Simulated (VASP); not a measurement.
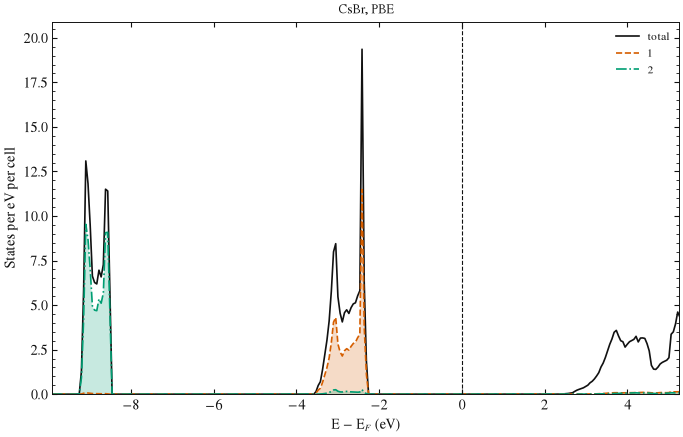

Density of states. Energies are counted from the Fermi level. The partial curves are projected inside the PAW spheres; the rest of the total lies in parts that aren't drawn and between the spheres.

Calculation on CsCl-type CsBr, space group Pm-3m, 2 atoms in the cell; cubic a = 4.284 Å.

VASP 6.6.1; PBE, VASP PAW PBE potentials, release 64 (Cs_sv, Br), no spin polarisation, no spin-orbit coupling, 6×6×6 k mesh in the self-consistent step, 520 eV cutoff.

The numbered curves are projections. Which is which? The candidates: Br p, Cs p.

Answer. 1 is Br p; 2 is Cs p.

Metal or insulator, going by the density of states?

Answer. There is a gap; over the k points computed it is 4.52 eV.

The density of states was taken on a 9×9×9 mesh with the tetrahedron method. Spin-orbit coupling is left out, which matters for Cs and Br. LDA, GGA and most meta-GGA functionals understate gaps. The cell was built from a pattern and not relaxed, so its bond lengths can be off.

Timing: the VASP run behind this (2 atoms in its input) took 19 s on one MPI rank of AMD EPYC 9R45 (Zen 5). Command: `mpirun -np 1 vasp_std > vasp.out`. The host was shared with other jobs, which can slow a run.
